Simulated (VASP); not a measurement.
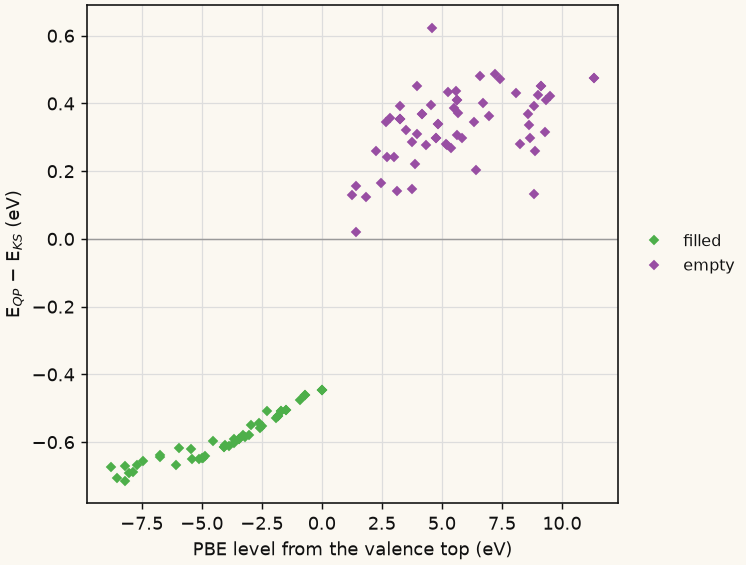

Quasiparticle corrections against the Kohn-Sham levels, at the k points for which they were computed.

System: BAs, space group F-43m (No. 216), 2 atoms in the cell, zincblende type.

Space group F-43m (No. 216). a = 4.784 Å, b = 4.784 Å, c = 4.784 Å, α = 90.00°, β = 90.00°, γ = 90.00°
```
atom  site  symmetry       x       y       z
   B    4a      -43m  0.0000  0.0000  0.0000
  As    4d      -43m  0.2500  0.2500  0.7500
```

Method: G0W0 on PBE, plane waves, PAW, 6×6×6 k mesh (VASP 6.6.1).

Question: What are the Kohn-Sham and quasiparticle gaps on the mesh?

Answer: The gap on the mesh goes from 1.27 eV in PBE to 1.85 eV, an opening of 0.58 eV.

Question: Would a rigid shift of the empty bands (a scissor) do within 3 eV of the edges?

Answer: A rigid shift fails: within 3 eV of the edges the corrections spread by 0.1 eV among the filled and 0.4 eV among the empty levels.

These values hold for 81 empty bands and a screening cutoff of 120 eV on this mesh, not for the basis limit.
